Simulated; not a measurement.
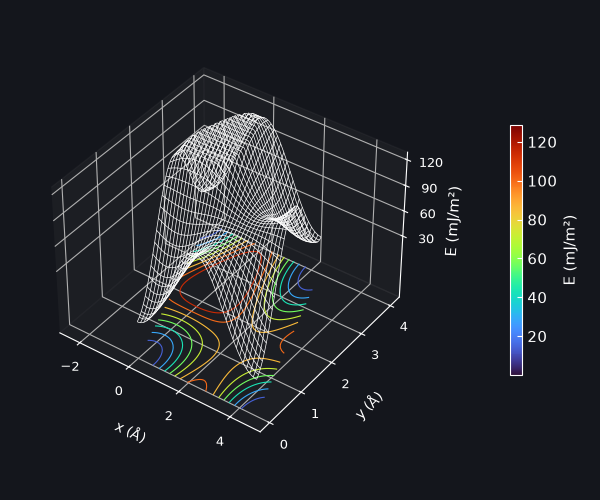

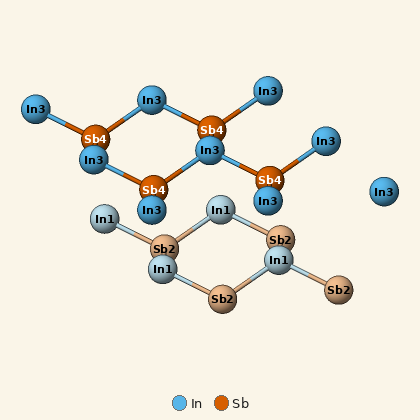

Energy landscape of a bilayer of two InSb sheets of the honeycomb type (4 atoms in the cell). The upper layer of a bilayer is slid over the lower one; relaxed at each slide: nothing; the origin of the map has Sb4 above In1; the distance between the facing planes is held at 3.80 Å. Places are given modulo a cell vector. The map is drawn in real space over the plane of the slide. The scan uses a 9 × 9 grid; 19 points were computed and 62 follow by symmetry. All energies are given in mJ/m² relative to the lowest grid point. At a held distance the lowest stacking need not be the one that binds best once the distance relaxes. Method: DFT PBE+D3(BJ), scalar-relativistic, plane waves, PAW. Settings: cutoff 420 eV, k-mesh 6×6×1, gaussian smearing 0.05 eV, no spin polarisation.

In the figure: a relief with its contours projected below, the highest walls cut off. Between grid points the surface is interpolated. The second picture is the structure at the lowest point; the lower layer is drawn fainter.

Describe this landscape.

The lowest grid point is at (0/9, 0/9) of the cell vectors. The highest grid point, (3/9, 6/9) of the cell vectors, lies 163 mJ/m² above the lowest. On the interpolated surface the easiest way out of the lowest well to its copy in the next cell or period passes a barrier of about 94 mJ/m². Facing atoms of the upper layer at the lowest point: Sb above In; at the highest: Sb above Sb of a deeper plane, the In behind them above In.

Each point was launched as `dft run input.yaml --threads 1 --pin off --max-ram 3072MiB --backend cpu --events-out ev --progress --plain --runs-dir out`. Time for the 19 points that were run: 5.1 min on 1 thread of Arm Neoverse V2, on a shared host.

PAW datasets: the set soft_1.
